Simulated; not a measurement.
# Thickness series of a HfN/AlN/HfN junction

Wanted: T(E), the conductance and its decay constant for HfN/AlN/HfN. Both electrodes are HfN rock salt(111); the barrier is AlN wurtzite(0001) (whole bilayers). In the first transport cell, after relaxation, the nearest pair of electrode and barrier is Hf–N at 2.46 Å, at a slant, at the lower face and Hf–Al at 3.02 Å, at a slant, at the upper one. All share a net of side 3.203 Å, which strains the lower electrode by +0.0 % and the barrier by +2.3 %, against typed lattice constants near PBE's. The first steps treat the bulk electrodes alone.

Program: an electronic-structure code. Level of theory: PBE DFT, plane waves, PAW files, in the first sound run; inputs show where later runs differ. Results are calculated unless marked as measured.

## 1. The structure

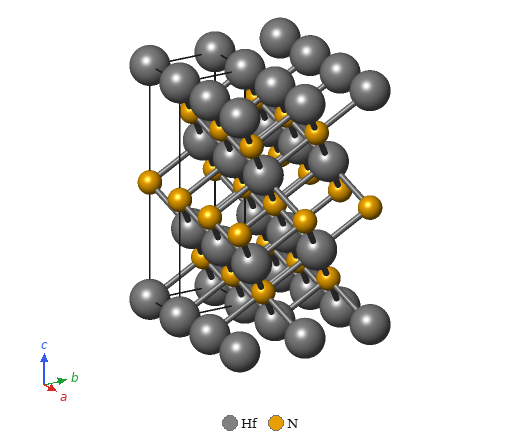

Start, viewed slightly off an axis; hafnium grey, nitrogen orange. 3×2×1 cells are drawn. Bonds to atoms that aren't drawn are left out. Some periodic images of atoms are drawn too.

## 2. Layer spacing of the electrode

The electrode is held to the junction's net and relaxed along the normal; its spacing is used for the ideal lead layers.

Contents of input.yaml:

```yaml
crystal:
  lattice:
    - [3.203, 0.0, 0.0]
    - [-1.6015, 2.7738793683, 0.0]
    - [0.0, 0.0, 7.8465223168]
  atoms:
    - { symbol: Hf, position: [0.0, 0.0, 0.0] }
    - { symbol: "N", position: [0.3333333333, 0.6666666667, 0.1666666667] }
    - { symbol: Hf, position: [0.6666666667, 0.3333333333, 0.3333333333] }
    - { symbol: "N", position: [0.0, 0.0, 0.5] }
    - { symbol: Hf, position: [0.3333333333, 0.6666666667, 0.6666666667] }
    - { symbol: "N", position: [0.6666666667, 0.3333333333, 0.8333333333] }
kpoints:
  mp_grid: { grid: [12, 12, 4] }
scf:
  occupations: { method: fermi_dirac, width: 0.1 }
  max_iter: 150
hamiltonian:
  xc: pbe
relax:
  f_tol: 0.01
  max_steps: 40
  cell: { fix: [a, b, angles] }
```

Run with:

```bash
$ dft run input.yaml --threads 4 --pin off --max-ram 12288MiB --backend cpu --events-out ev --progress --plain --runs-dir out
```

Numbers of over 12 decimals in the logs are rounded to 6 here.

The log of the run:

```text
Engine: dft, aarch64-unknown-linux-gnu
Pseudopotentials: kind: paw
Pseudopotential: Hf, paw, valence charge 26, recommended cutoff 420 eV (normal), Hf.paw
Pseudopotential: N, paw, valence charge 5, recommended cutoff 420 eV (normal), N.paw
Functional definition: PBE
  parameter kappa = 0.804
  parameter beta = 0.066725
  exchange = pbe_x(kappa = kappa, mu = beta*pi^2/3)
  correlation = pbe_c(beta = beta)
Crystal: 6 atoms, lattice volume = 69.714 Å³
Basis set: ecut = 420 eV, 1359 PW (Γ), exchange–correlation on 48×48×108 points (8 copies of the dense FFT grid, shifted against one another)
Bands: 56, of which v1, the nominal top of the filled ones, is band 47 counted from 1 (46 counted from 0)
Symmetry: 36 space group operations
Space group: R-3m (ITA 166), of the structure as read, at distance tolerance 4.1e-5 Å
k-points: 69 of 576
Non-local potential: Hf, projectors of the file, l = 0: 3, l = 1: 2, l = 2: 2, l = 3: 3
Non-local potential: N, projectors of the file, l = 0: 2, l = 1: 2, l = 2: 1
PAW form: soft (Blöchl's): semilocal exchange-correlation on the pseudo side does not see the compensation charge
PAW one-centre angular grid: Hf, 590 points (default); XC on 64 Gauss nodes
PAW one-centre angular grid: N, 110 points (default); XC on 64 Gauss nodes
Initial density: superposition of atomic densities (neutral atoms: chi_scale 0, normalization atom), corrected by the library's trained network
Initial wavefunctions: pseudopotential atomic-orbital guess
Functional: x = pbe(κ = 0.804, μ = 0.219515), c = pbe(β = 0.066725)
SCF iter   1: F=—  HF=-48326.097346 eV  |F-HF|=—  |Δ(HF+E_count)|=         —  Δρ=5.60e-3  dr2=2.67e-2  ethr=1.77e-3  ⟨swp⟩=5.0  Hψ=11529  notcnv=0  defer=2
preconditioner: auto → Kerker (q_TF=auto, 2.863 Å⁻¹)  [metal: Δε(μ)=0.061 eV  Ē_g=18.093 eV  σ=0.100 eV  W_gap=0.15  n_scr=36 (ndim 8)  ℏωp=41.5 eV  f_vac=0.000  D(μ)=1.77/eV (n_scr^D=4)]
SCF iter   2: F=—  HF=-48326.090881 eV  |F-HF|=—  |Δ(HF+E_count)|=   6.47e-3  Δρ=1.36e-3  dr2=1.26e-3  ethr=2.87e-5  ⟨swp⟩=2.0  Hψ=6730  notcnv=0  defer=4
SCF iter   3: F=—  HF=-48326.090477 eV  |F-HF|=—  |Δ(HF+E_count)|=   4.04e-4  Δρ=7.57e-4  dr2=2.67e-4  ethr=1.35e-6  ⟨swp⟩=2.0  Hψ=6007  notcnv=0  defer=4
SCF iter   4: F=—  HF=-48326.090437 eV  |F-HF|=—  |Δ(HF+E_count)|=   4.02e-5  Δρ=3.44e-4  dr2=3.47e-5  ethr=2.87e-7  ⟨swp⟩=2.0  Hψ=6993  notcnv=0  defer=4
SCF iter   5: F=—  HF=-48326.090449 eV  |F-HF|=—  |Δ(HF+E_count)|=   1.24e-5  Δρ=7.11e-5  dr2=1.51e-6  ethr=3.74e-8  ⟨swp⟩=2.7  Hψ=6398  notcnv=0  defer=4
SCF iter   6: F=—  HF=-48326.090448 eV  |F-HF|=—  |Δ(HF+E_count)|=   5.12e-7  Δρ=1.27e-5  dr2=7.34e-8  ethr=1.08e-10  ⟨swp⟩=4.8  Hψ=19945  notcnv=0
SCF iter   7: F=-48326.090448 eV  HF=-48326.090448 eV  |F-HF|=3.89e-9  |Δ(HF+E_count)|=   4.18e-9  Δρ=3.21e-6  dr2=5.45e-9  ethr=7.89e-11  ⟨swp⟩=4.7  Hψ=14345  notcnv=0
SCF 1 converged in 7 iterations: F = -48326.090448 eV  dr2 = 5.45e-9
  greatest PAW one-centre occupation: 0.998 electrons in one spin orbital (limit 2), on the Hf atom at site 4 (counted from 0), in its partial waves of l = 0
relax step   1: F+E_penalty+E_count = -48326.09044843 eV  Δ(F+E_penalty+E_count) = +0.000e0 eV  max|allowed force component| = 7.028e-27 eV/Å  Δτ_max = 0.0000 Å  P = +3.244 GPa  Ω = 69.714 Å³  fix = [a, b, alpha, beta, gamma]  reactions: a +3.266, b +3.266 GPa  (7 SCF iters, dr2 threshold 1.00e-7 eV, accepted)
Crystal: 6 atoms, lattice volume = 70.656 Å³
Basis set: ecut = 420 eV, 1371 PW (Γ), exchange–correlation on 48×48×108 points (8 copies of the dense FFT grid, shifted against one another)
Initial density: handed on by an earlier stage of this run
Initial wavefunctions: those handed on with the density
iter 1 solved again at ethr=3.26e-6 eV; its pass at ethr=3.10e-3 eV (dr2=3.03e-3 eV) is discarded
SCF iter   1: F=—  HF=-48326.090008 eV  |F-HF|=—  |Δ(HF+E_count)|=         —  Δρ=2.14e-3  dr2=3.02e-3  ethr=3.26e-6  ⟨swp⟩=1.8  Hψ=17862  notcnv=0
preconditioner: auto → Kerker (q_TF=auto, 2.856 Å⁻¹)  [metal: Δε(μ)=0.032 eV  Ē_g=18.073 eV  σ=0.100 eV  W_gap=0.08  n_scr=36 (ndim 8)  ℏωp=41.2 eV  f_vac=0.000  D(μ)=1.79/eV (n_scr^D=4)]
SCF iter   2: F=—  HF=-48326.089359 eV  |F-HF|=—  |Δ(HF+E_count)|=   6.49e-4  Δρ=7.97e-4  dr2=3.95e-4  ethr=3.25e-6  ⟨swp⟩=2.0  Hψ=6162  notcnv=0
SCF iter   3: F=—  HF=-48326.089292 eV  |F-HF|=—  |Δ(HF+E_count)|=   6.68e-5  Δρ=3.88e-4  dr2=1.10e-4  ethr=4.25e-7  ⟨swp⟩=2.4  Hψ=6411  notcnv=0
SCF iter   4: F=—  HF=-48326.089282 eV  |F-HF|=—  |Δ(HF+E_count)|=   1.04e-5  Δρ=1.79e-4  dr2=2.13e-5  ethr=1.18e-7  ⟨swp⟩=2.0  Hψ=7070  notcnv=0
SCF iter   5: F=—  HF=-48326.089257 eV  |F-HF|=—  |Δ(HF+E_count)|=   2.49e-5  Δρ=6.34e-5  dr2=1.56e-6  ethr=2.29e-8  ⟨swp⟩=2.0  Hψ=7086  notcnv=0
SCF iter   6: F=-48326.089257 eV  HF=-48326.089258 eV  |F-HF|=2.47e-7  |Δ(HF+E_count)|=   1.05e-6  Δρ=1.74e-5  dr2=1.81e-7  ethr=6.45e-10  ⟨swp⟩=4.9  Hψ=14951  notcnv=0
SCF 2 converged in 6 iterations: F = -48326.089257 eV  dr2 = 1.81e-7
relax step   2: F+E_penalty+E_count = -48326.08925747 eV  Δ(F+E_penalty+E_count) = +1.191e-3 eV  max|allowed force component| = 5.210e-27 eV/Å  Δτ_max = 0.0000 Å  P = -0.407 GPa  Ω = 70.656 Å³  energy of the carried Pulay correction = -2.863e-3 eV  fix = [a, b, alpha, beta, gamma]  reactions: a +0.673, b +0.673 GPa  (6 SCF iters, dr2 threshold 6.00e-7 eV, accepted)
Crystal: 6 atoms, lattice volume = 70.237 Å³
iter 1 solved again at ethr=6.30e-7 eV; its pass at ethr=3.10e-3 eV (dr2=5.86e-4 eV) is discarded
SCF iter   1: F=—  HF=-48326.094069 eV  |F-HF|=—  |Δ(HF+E_count)|=         —  Δρ=9.38e-4  dr2=5.61e-4  ethr=6.30e-7  ⟨swp⟩=2.3  Hψ=16923  notcnv=0
preconditioner: auto → Kerker (q_TF=auto, 2.859 Å⁻¹)  [metal: Δε(μ)=0.037 eV  Ē_g=18.084 eV  σ=0.100 eV  W_gap=0.09  n_scr=36 (ndim 8)  ℏωp=41.3 eV  f_vac=0.000  D(μ)=1.79/eV (n_scr^D=4)]
SCF iter   2: F=—  HF=-48326.093981 eV  |F-HF|=—  |Δ(HF+E_count)|=   8.79e-5  Δρ=3.51e-4  dr2=7.35e-5  ethr=6.03e-7  ⟨swp⟩=2.0  Hψ=6164  notcnv=0
SCF iter   3: F=—  HF=-48326.093969 eV  |F-HF|=—  |Δ(HF+E_count)|=   1.17e-5  Δρ=1.70e-4  dr2=2.03e-5  ethr=7.90e-8  ⟨swp⟩=2.4  Hψ=6499  notcnv=0
SCF iter   4: F=—  HF=-48326.093967 eV  |F-HF|=—  |Δ(HF+E_count)|=   1.93e-6  Δρ=7.74e-5  dr2=3.92e-6  ethr=2.18e-8  ⟨swp⟩=2.0  Hψ=7059  notcnv=0
SCF iter   5: F=-48326.093963 eV  HF=-48326.093962 eV  |F-HF|=7.73e-8  |Δ(HF+E_count)|=   4.60e-6  Δρ=2.73e-5  dr2=2.94e-7  ethr=6.45e-10  ⟨swp⟩=3.8  Hψ=18112  notcnv=0
SCF 3 converged in 5 iterations: F = -48326.093963 eV  dr2 = 2.94e-7
relax step   3: F+E_penalty+E_count = -48326.09396251 eV  Δ(F+E_penalty+E_count) = -4.705e-3 eV  max|allowed force component| = 2.787e-26 eV/Å  Δτ_max = 0.0000 Å  P = +1.185 GPa  Ω = 70.237 Å³  energy of the carried Pulay correction = -1.594e-3 eV  fix = [a, b, alpha, beta, gamma]  reactions: a +1.801, b +1.801 GPa  (5 SCF iters, dr2 threshold 6.00e-7 eV, accepted)
Initial wavefunctions: pseudopotential atomic-orbital guess (no wavefunctions were taken with the density)
iter 1 solved again at ethr=1.52e-8 eV; its pass at ethr=3.10e-3 eV (dr2=1.41e-5 eV) is discarded
SCF iter   1: F=—  HF=-48326.095630 eV  |F-HF|=—  |Δ(HF+E_count)|=         —  Δρ=5.87e-5  dr2=6.05e-7  ethr=1.52e-8  ⟨swp⟩=4.1  Hψ=24821  notcnv=0
preconditioner: auto → Kerker (q_TF=auto, 2.859 Å⁻¹)  [metal: Δε(μ)=0.033 eV  Ē_g=18.087 eV  σ=0.100 eV  W_gap=0.08  n_scr=36 (ndim 8)  ℏωp=41.3 eV  f_vac=0.000  D(μ)=1.78/eV (n_scr^D=4)]
SCF iter   2: F=—  HF=-48326.095663 eV  |F-HF|=—  |Δ(HF+E_count)|=   3.34e-5  Δρ=3.25e-5  dr2=2.45e-7  ethr=6.51e-10  ⟨swp⟩=2.2  Hψ=6812  notcnv=0
SCF iter   3: F=—  HF=-48326.095664 eV  |F-HF|=—  |Δ(HF+E_count)|=   2.19e-7  Δρ=1.61e-5  dr2=7.17e-8  ethr=2.63e-10  ⟨swp⟩=2.0  Hψ=7078  notcnv=0
SCF iter   4: F=—  HF=-48326.095664 eV  |F-HF|=—  |Δ(HF+E_count)|=   7.95e-8  Δρ=3.35e-6  dr2=8.35e-9  ethr=7.71e-11  ⟨swp⟩=2.1  Hψ=7115  notcnv=0
SCF iter   5: F=—  HF=-48326.095664 eV  |F-HF|=—  |Δ(HF+E_count)|=   4.01e-9  Δρ=1.82e-6  dr2=1.77e-9  ethr=8.98e-12  ⟨swp⟩=2.1  Hψ=6779  notcnv=0
SCF iter   6: F=—  HF=-48326.095664 eV  |F-HF|=—  |Δ(HF+E_count)|=  2.47e-10  Δρ=5.18e-7  dr2=2.12e-10  ethr=1.90e-12  ⟨swp⟩=2.1  Hψ=7076  notcnv=0
SCF iter   7: F=-48326.095664 eV  HF=-48326.095664 eV  |F-HF|=0.00e0  |Δ(HF+E_count)|=  8.73e-11  Δρ=1.05e-7  dr2=6.61e-12  ethr=1.00e-12  ⟨swp⟩=5.5  Hψ=17017  notcnv=0
SCF 4 converged in 7 iterations: F = -48326.095664 eV  dr2 = 6.61e-12
relax step   4: F+E_penalty+E_count = -48326.09566360 eV  Δ(F+E_penalty+E_count) = -1.701e-3 eV  max|allowed force component| = 9.379e-29 eV/Å  Δτ_max = 0.0000 Å  P = +1.214 GPa  Ω = 70.237 Å³  fix = [a, b, alpha, beta, gamma]  reactions: a +1.816, b +1.816 GPa  stress off target by 1.09e-2 GPa on what of the cell is left free  SCF on the basis re-selected at this cell (its energy is not comparable with the rows above)  (7 SCF iters)
basis re-selected at this cell: Δ(F+E_penalty+E_count) = -1.701e-3 eV, ΔP = +0.030 GPa vs the last step (what re-selecting the basis moved, of the pressure what is left beyond the Pulay correction that the steps carried, after the strain that the cell walked since its last selection, with what the two solves' SCF thresholds leave and, on support functions, any second-order correction that the steps lacked; it is no m [...]
SCF converged after 7 iterations
Free energy (F): -48326.095664 eV
Harris-Foulkes:  -48326.095664 eV  (|F-HF|=0.00e0)
Internal energy: -48326.037103 eV  (E = F + TS)
E sigma→0 (E₀):  -48326.066383 eV
Entropy (-TS):   -0.058561 eV (-9.760 meV/atom)
Fermi energy:    23.513594 eV
--- Per-component energies (eV) ---
  E_band       = 510.350277
  E_kinetic    = 1668.337059
  E_local      = -14289.292155  (includes V_loc(G=0)·N_el)
  E_nonlocal   = -3595.723366
  E_hartree    = 6773.080434
  E_xc         = -1084.403511
  E_vxc        = -1033.847484  (∫ρ·V_xc dr)
  E_paw        = -21163.563914  (= ΣΔE_a)
  E_vpaw       = 4214.715252  (= ΣTr[D̂ρ^β])
  E_aug_tail   = 0.000290  (compensation charges beyond the density's cutoff)
  E_ewald      = -16634.471940
  E_smearing   = -0.058561  (= −TS)
  E_closure    = -0.000000  (closes the sum)
  Σ components = -48326.095664   (vs F -48326.095664, Δ=0.00e0)
--- Forces (eV/Å), atoms counted from 1 ---
  atom   1  Hf     0.00000000     0.00000000     0.00000000
  atom   2  N      0.00000000     0.00000000     0.00000000
  atom   3  Hf     0.00000000     0.00000000     0.00000000
  atom   4  N      0.00000000     0.00000000     0.00000000
  atom   5  Hf     0.00000000     0.00000000     0.00000000
  atom   6  N     -0.00000000    -0.00000000    -0.00000000
  max |Σ_I F_I| component: 3.05e-29 eV/Å
--- Stress (GPa, compression-positive) ---
        1.815693       0.000000      -0.000000
        0.000000       1.815693       0.000000
        0.000000       0.000000       0.010892
  P = ⅓ Tr σ = 1.2141 GPa (12.141 kbar)
--- Relaxed structure (3 steps of the walk, 3 accepted, 1 SCFs on fresh bases) ---
  F+E_penalty+E_count = -48326.09566360 eV   max|allowed force component| = 9.379e-29 eV/Å   (the final SCF, on the basis selected at the relaxed cell)
  cell:  # Å, volume = 70.2369 Å³
    - [3.203000, 0, 0]
    - [-1.601500, 2.773879, 0]
    - [0, 0, 7.905348]
  atoms:
    - { symbol: Hf, position: [0, 0, 0] }
    - { symbol: N, position: [0.333333, 0.666667, 0.166667] }
    - { symbol: Hf, position: [0.666667, 0.333333, 0.333333] }
    - { symbol: N, position: [0, 0, 0.5] }
    - { symbol: Hf, position: [0.333333, 0.666667, 0.666667] }
    - { symbol: N, position: [0.666667, 0.333333, 0.833333] }
```

Run time: 11 s. Hardware: 4 threads of Arm Neoverse V2, shared host; peak memory 0.54 GiB.

This run has no spin polarisation although its electron count is odd.

Step by step:

```tsv
step	energy less that of the first step (eV)	largest force component (eV/Å)	pressure (GPa)	volume (Å³)
1	0.0000	0.0000	3.24	69.71
2	0.0012	0.0000	-0.41	70.66
3	-0.0035	0.0000	1.18	70.24
4*	-0.0052	0.0000	1.21	70.24
```

Relaxation steps marked * repeat the geometry before them on a plane-wave basis chosen anew for their cell, so energy and pressure can jump there.

Forces are held to the 36 operations that the run works with; a distortion that breaks them can't arise in this run.

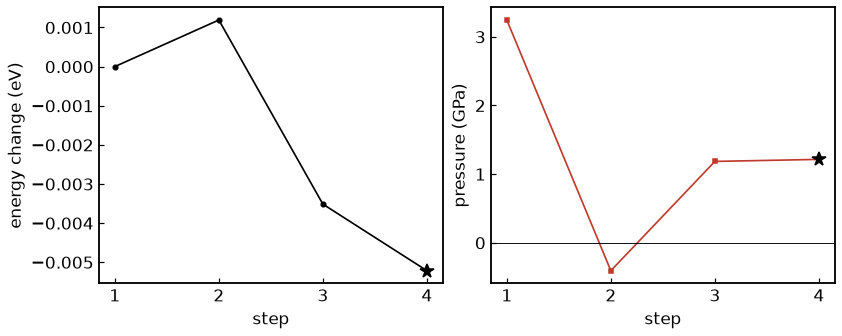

Energy and pressure along the relaxation. Stars mark steps on a basis chosen anew.

```tsv
cell as run	before	after	change
a (Å)	3.203	3.203	-0.0 %
b (Å)	3.203	3.203	-0.0 %
c (Å)	7.847	7.905	+0.7 %
volume (Å³/atom)	11.62	11.71	+0.7 %
```

The relaxed structure:

```xyz
6
Lattice="3.2030 0.0000 0.0000 -1.6015 2.7739 0.0000 0.0000 0.0000 7.9053" Properties=species:S:1:pos:R:3 pbc="T T T"
Hf    0.0000    0.0000    0.0000
N     0.0000    1.8493    1.3176
Hf    1.6015    0.9246    2.6351
N     0.0000    0.0000    3.9527
Hf    0.0000    1.8493    5.2702
N     1.6015    0.9246    6.5878
```

Numbers from this step:

| Property | Result |
| --- | --- |
| free energy | -48326.0957 eV |
| Fermi energy | 23.51 eV |
| pressure | 1.214 GPa |

[end of part 1 of 6]

[Logs are printed without paths, hosts, clocks, repeated set-up lines and the standing remarks that a program may print on its own settings, such as how far it seeks lower states.]

[Hosts, paths, dates, database ids (printed as entryN), source tags and the programs' standing remarks are cut or masked in the printed files.]
